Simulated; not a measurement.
**Run report: Mg4O, single-point calculation**

System: Mg4O (Pm-3m, 5 atoms in the cell).
Method: DFT, PBE, plane waves, PAW, no spin polarisation.

The structure was made by a generator, so it may or may not be a known phase. Some settings of this run were made unusual or wrong on purpose.

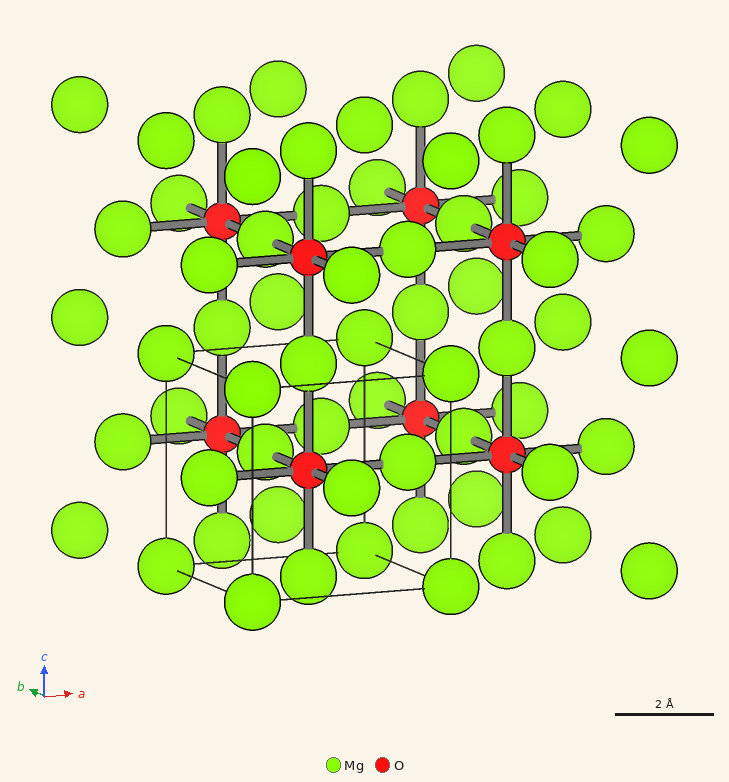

The structure (ball-and-stick view of the cell of the calculation, repeated 2 × 2 × 2, seen slightly off an axis).

## Outcome

- outcome: converged
- space group (tolerance 0.01 Å): Pm-3m (221)
- electrons treated: 46
- free energy: −8264.0545 eV
- Fermi energy: 7.198 eV
- gap on the k-point mesh: none (metallic)
- pressure: 0.07 GPa
- largest force (length of the vector): under 0.001 eV/Å
- hardware: 1 thread of Intel Xeon @ 2.90GHz (Ice Lake), 16 GiB of memory available, shared host
- wall time: 7.4 s
- peak memory: 0.48 GiB

## What went wrong

The input was spoiled on purpose: a mesh that breaks the symmetry (`kpoints.mp_grid.grid`). The mesh lacks the symmetry of the lattice, so spurious forces and shear stress can appear. The program still converged; that alone doesn't make its numbers results for the intended system. Warnings of the run: the k-point mesh lowers the symmetry that the run can use.

## Input file
```yaml
crystal:
  lattice:
    - [4.4272755072, 0.0, 0.0]
    - [0.0, 4.4272755072, 0.0]
    - [0.0, 0.0, 4.4272755072]
  atoms:
    - { symbol: Mg, position: [0.0, 0.5, 0.5] }
    - { symbol: Mg, position: [0.5, 0.5, 0.0] }
    - { symbol: Mg, position: [0.5, 0.0, 0.5] }
    - { symbol: Mg, position: [0.0, 0.0, 0.0] }
    - { symbol: O, position: [0.5, 0.5, 0.5] }
basis:
  ecutwfc: 420
kpoints:
  mp_grid: { grid: [8, 7, 9] }
hamiltonian:
  xc: pbe
scf:
  occupations: { method: gaussian, width: 0.1 }
  max_iter: 80
output:
  forces: true
  eigenvalues: true
  stress: true
```

Launched with:
```bash
dft run input.yaml --threads 1 --pin off --max-ram 2048MiB --backend cpu --events-out ev --progress --plain --runs-dir out
```

## Log
```
Warning: crystal.symmetry: narrowed to the stabiliser of the k-point mesh — unitary ops 48 → 8; excluded 40 operations that carry a point of the 8×7×9 mesh (shift [0, 0, 0]) off the mesh (the run samples exactly the mesh kpoints.mp_grid names, as under crystal.symmetry.detect: false, and its converged state has the mesh's symmetry, not the crystal's; ε∞, the Born charges and the force constants of a linear response (`dielectric:` by the response, `phonons.method: dfpt`) are averaged over those of the crystal's operations that the state keeps within a tolerance, where `mesh_tensors`, `unaveraged_element` or `gamma_mean_max_change_ev_ang2` stands beside them; a row that `dielectric.field_direction` solves alone is averaged likewise, with nothing beside; a Γ-centred mesh of equal divisions is mapped onto itself by every operation and keeps the whole group, as does a half-shifted one under kpoints.further_shifts: images)
Engine: dft, x86_64-unknown-linux-gnu
Pseudopotentials: kind: paw
Pseudopotential: Mg, paw, valence charge 10, recommended cutoff 420 eV (normal), Mg.paw
Pseudopotential: O, paw, valence charge 6, recommended cutoff 420 eV (normal), O.paw
Functional definition: PBE
  parameter kappa = 0.804
  parameter beta = 0.06672455060314922
  exchange = pbe_x(kappa = kappa, mu = beta*pi^2/3)
  correlation = pbe_c(beta = beta)
Crystal: 5 atoms, lattice volume = 86.778 Å³
Basis set: ecut = 420 eV, 1743 PW (Γ), exchange–correlation on 60×60×60 points (8 copies of the dense FFT grid, shifted against one another)
Bands: 28, of which v1, the nominal top of the filled ones, is band 23 counted from 1 (22 counted from 0)
Symmetry: 8 space group operations
k-points: 100 of 504
Non-local potential: Mg, projectors of the file, l = 0: 3, l = 1: 2, l = 2: 1
Non-local potential: O, projectors of the file, l = 0: 2, l = 1: 2, l = 2: 1
PAW form: soft (Blöchl's): semilocal exchange-correlation on the pseudo side does not see the compensation charge
PAW one-centre angular grid: Mg, 110 points (default); XC on 64 Gauss nodes
PAW one-centre angular grid: O, 110 points (default); XC on 64 Gauss nodes
Initial density: superposition of atomic densities (neutral atoms: chi_scale 0, normalization atom), corrected by the library's trained network
Initial wavefunctions: pseudopotential atomic-orbital guess
Functional: x = pbe(κ = 0.804, μ = 0.2195149727645171), c = pbe(β = 0.06672455060314922)
SCF iter   1: F=—  HF=-8264.056537 eV  |F-HF|=—  |Δ(HF+E_count)|=         —  Δρ=2.19e-3  dr2=7.68e-3  ethr=1.77e-3  ⟨swp⟩=5.9  Hψ=12722  notcnv=0
preconditioner: auto → Kerker (q_TF=auto, 2.454 Å⁻¹)  [metal: Δε(μ)=0.029 eV  Ē_g=6.657 eV  σ=0.100 eV  W_gap=0.16  n_scr=18 (ndim 8)  ℏωp=13.8 eV  f_vac=0.000  D(μ)=1.33/eV (n_scr^D=6)]
SCF iter   2: F=—  HF=-8264.055539 eV  |F-HF|=—  |Δ(HF+E_count)|=   9.98e-4  Δρ=1.27e-3  dr2=3.11e-3  ethr=1.67e-5  ⟨swp⟩=1.2  Hψ=3640  notcnv=0  defer=1
SCF iter   3: F=—  HF=-8264.055151 eV  |F-HF|=—  |Δ(HF+E_count)|=   3.88e-4  Δρ=8.81e-4  dr2=1.58e-3  ethr=6.76e-6  ⟨swp⟩=2.0  Hψ=3160  notcnv=0  defer=1
SCF iter   4: F=—  HF=-8264.054640 eV  |F-HF|=—  |Δ(HF+E_count)|=   5.11e-4  Δρ=2.22e-4  dr2=5.60e-5  ethr=3.44e-6  ⟨swp⟩=2.0  Hψ=3168  notcnv=0  defer=1
SCF iter   5: F=—  HF=-8264.054511 eV  |F-HF|=—  |Δ(HF+E_count)|=   1.29e-4  Δρ=6.10e-5  dr2=3.37e-6  ethr=1.22e-7  ⟨swp⟩=2.0  Hψ=4717  notcnv=0  defer=1
SCF iter   6: F=—  HF=-8264.054512 eV  |F-HF|=—  |Δ(HF+E_count)|=   8.11e-7  Δρ=1.56e-5  dr2=2.55e-7  ethr=7.33e-9  ⟨swp⟩=2.0  Hψ=4363  notcnv=0  defer=1
SCF iter   7: F=-8264.054512 eV  HF=-8264.054512 eV  |F-HF|=1.40e-8  |Δ(HF+E_count)|=   3.68e-8  Δρ=4.80e-6  dr2=2.86e-8  ethr=2.17e-10  ⟨swp⟩=6.8  Hψ=10838  notcnv=0
SCF 1 converged in 7 iterations: F = -8264.054512 eV  dr2 = 2.86e-8
  greatest PAW one-centre occupation: 1.000 electrons in one spin orbital (limit 2), on the Mg atom at site 3 (counted from 0), in its partial waves of l = 0
SCF converged after 7 iterations
Free energy (F): -8264.054512 eV
Harris-Foulkes:  -8264.054512 eV  (|F-HF|=1.40e-8)
Internal energy: -8264.047998 eV  (E = F + TS)
E sigma→0 (E₀):  -8264.051255 eV
Entropy (-TS):   -0.006514 eV (-1.303 meV/atom)
Fermi energy:    7.198220 eV
--- Per-component energies (eV) ---
  E_band       = -1395.373711
  E_kinetic    = 478.092432
  E_local      = -6674.973831  (includes V_loc(G=0)·N_el)
  E_nonlocal   = 429.611736
  E_hartree    = 2381.686778
  E_xc         = -189.947485
  E_vxc        = -244.091482  (∫ρ·V_xc dr)
  E_paw        = -1327.312154  (= ΣΔE_a)
  E_vpaw       = -147.394278  (= ΣTr[D̂ρ^β])
  E_aug_tail   = 0.002361  (compensation charges beyond the density's cutoff)
  E_ewald      = -3361.207834
  E_smearing   = -0.006514  (= −TS)
  E_closure    = 0.000000  (closes the sum)
  Σ components = -8264.054512   (vs F -8264.054512, Δ=0.00e0)
--- Forces (eV/Å), atoms counted from 1 ---
  atom   1  Mg     0.00000000     0.00000000     0.00000000
  atom   2  Mg     0.00000000     0.00000000     0.00000000
  atom   3  Mg     0.00000000     0.00000000     0.00000000
  atom   4  Mg     0.00000000     0.00000000     0.00000000
  atom   5  O      0.00000000     0.00000000     0.00000000
  max |Σ_I F_I| component: 1.26e-29 eV/Å
--- Stress (GPa, compression-positive) ---
       -0.010934       0.000000       0.000000
        0.000000       0.356007       0.000000
        0.000000       0.000000      -0.124537
  P = ⅓ Tr σ = 0.0735 GPa (0.735 kbar)
--- Band table (eV; the first three rows and the last of 100) ---
  k-point 0: bands = ["-69.1611", "-69.1559", "-69.1313", "-68.5246", "-35.9333", "-35.9330", "-35.9288", "-35.9253", "-35.9040", "-35.9040", "-35.8800", "-35.8767", "-35.8552", "-35.2781", "-35.2777", "-35.2765", "-12.0568", "0.9507", "1.8503", "1.8532", "1.8534", "7.7446", "7.7469", "8.5127", "8.5144", "8.5157", "12.4227", "13.0222"]
  k-point 1: bands = ["-69.1611", "-69.1559", "-69.1313", "-68.5246", "-35.9331", "-35.9328", "-35.9285", "-35.9253", "-35.9042", "-35.9037", "-35.8801", "-35.8773", "-35.8554", "-35.2781", "-35.2778", "-35.2765", "-12.0509", "0.8639", "1.8654", "1.8656", "1.9726", "7.0481", "7.8329", "8.5083", "8.5110", "9.1511", "12.4365", "12.4376"]
  k-point 2: bands = ["-69.1610", "-69.1560", "-69.1313", "-68.5246", "-35.9326", "-35.9322", "-35.9277", "-35.9254", "-35.9045", "-35.9030", "-35.8805", "-35.8790", "-35.8558", "-35.2782", "-35.2780", "-35.2766", "-12.0359", "0.6801", "1.8967", "1.8969", "2.2869", "6.0653", "8.0864", "8.4927", "8.4946", "10.0376", "11.7026", "11.7053"]
  k-point 99: bands = ["-69.1607", "-69.1562", "-69.1314", "-68.5246", "-35.9397", "-35.9343", "-35.9303", "-35.9174", "-35.9055", "-35.8973", "-35.8969", "-35.8717", "-35.8510", "-35.2783", "-35.2778", "-35.2766", "-11.9153", "1.3106", "1.3296", "1.3656", "4.8209", "5.2233", "5.2353", "6.2558", "8.4349", "8.6859", "8.7314", "11.2066"]
```
